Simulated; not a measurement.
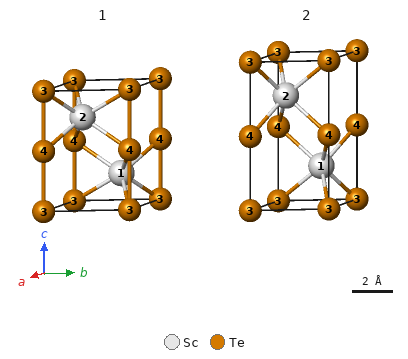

Two geometries of crystalline ScTe (built on the antiNiAs type), drawn at one scale. One is the start of a relaxation, the other its converged end. A ball-and-stick model of the cell of the calculation, seen slightly off an axis.

Method: DFT PBE, scalar-relativistic, plane waves, PAW. Set-up: plane-wave cutoff 420 eV; k-point mesh 10 × 10 × 6; occupations gaussian; smearing width 0.05 eV; no spin polarisation; cell and atoms relaxed; force threshold 0.01 eV/Å; at most 60 steps.

### Which geometry has the lower energy?

Structure 2 is the relaxed one. Over 8 accepted moves (10 points after the start) the energy falls by 1.576 eV per cell of the calculation. All forces vanish by symmetry, so only the cell relaxes. Pressure: 4.15 GPa at the start and 0.01 GPa at the end. At 2 points the geometry stayed and the basis and grid were re-selected for the new cell (energy shift of 26.0 meV per cell of the calculation at most each time). No atom moves by more than 0.005 Å relative to the cell. The volume changes by +3.1 %, with a = b 4.361 → 3.987 Å (−8.6 %), c 6.078 → 7.497 Å (+23.4 %). Some distances before and after: Te3–Te4 3.039 → 3.749 Å, Sc1–Te3 2.941 → 2.968 Å. Among the angles between lasting bonds that change: Te3–Sc1–Te4 62.2° → 78.3°, Sc1–Te3–Sc2 84.3° → 95.6°, Te3–Sc1–Te3 95.7° → 84.4°. The space group stays P6_3/mmc (No. 194).

Timing: the PBE cell relaxation behind this (4 atoms in its input) took 76 s of wall time on 2 threads of Arm Neoverse V1, with a peak memory of 0.48 GiB. Command: `dft run input.yaml --threads 2 --pin off --max-ram 2662MiB --backend cpu --events-out ev --progress --plain --runs-dir out`. The host was shared, so the time is rough. The program was a development build.
